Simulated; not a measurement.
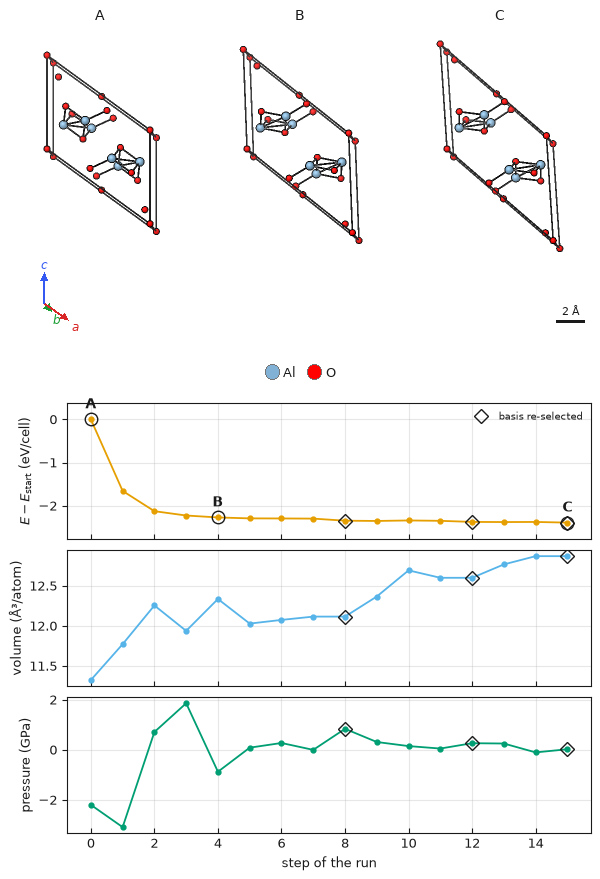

Frames of a relaxation of crystalline Al2O5 (a generated structure, set up in C2/m) (coarse preliminary run), marked on the history of the run. A ball-and-stick model of the conventional cell (2 times the calculation's cell), seen from a free direction. Lengths and directions refer to the drawn axes.

Level of theory: DFT PBE, scalar-relativistic, plane waves, PAW. (plane-wave cutoff 420 eV; k-point mesh 8 × 8 × 4; occupations gaussian; smearing width 0.1 eV; no spin polarisation; cell and atoms relaxed; force threshold 0.05 eV/Å; at most 80 steps)

Q: Describe the path.

A: The largest moves relative to the cell, 0.71 Å, are those of O atoms. Largest moves by element: O 0.71 Å, Al 0.42 Å. The volume changes by +13.6 %, with a 9.735 → 10.739 Å (+10.3 %), b 2.895 → 3.019 Å (+4.3 %), c 7.083 → 7.966 Å (+12.5 %), β 127.4° → 135.8°. Near-neighbour distances that change, for instance: Al–Al 2.360 → 2.666 Å, Al–O 1.859 → 1.778 Å, Al–O 1.848 → 1.896 Å, Al–O 1.777 → 1.791 Å. Among the angles between lasting bonds that change: O–Al–O 118.9° → 138.7°, O–Al–O 100.9° → 87.0°, Al–O–Al 79.1° → 93.0°. The space group stays C2/m (No. 12). The energy falls by 2.390 eV per cell of the calculation in 12 accepted moves (15 points after the start). The largest force component goes from 3.3 to 0.047 eV/Å. Pressure: −2.20 GPa at the start and 0.02 GPa at the end. The SCF was repeated 3 times at an unchanged geometry on a basis and grid sized afresh for the cell, which shifted the energy by 48.1 meV per cell of the calculation at most. Cost: 84 s on 4 threads of Intel(R) Xeon(R) Processor @ 2.50GHz (Skylake/Cascade Lake) (shared host), peak memory 0.51 GiB. Energy changes below include the shifts from bases selected anew. From step 0 to 4: O atoms move most (0.57 Å), volume +8.9 %, energy −2.270 eV per cell of the calculation. From step 4 to 15: O atoms move most (0.13 Å), volume +4.3 %, energy −0.120 eV per cell of the calculation.

Limits of the set-up: without a dispersion correction the spacing of layers or molecules that only dispersion holds together is unreliable.
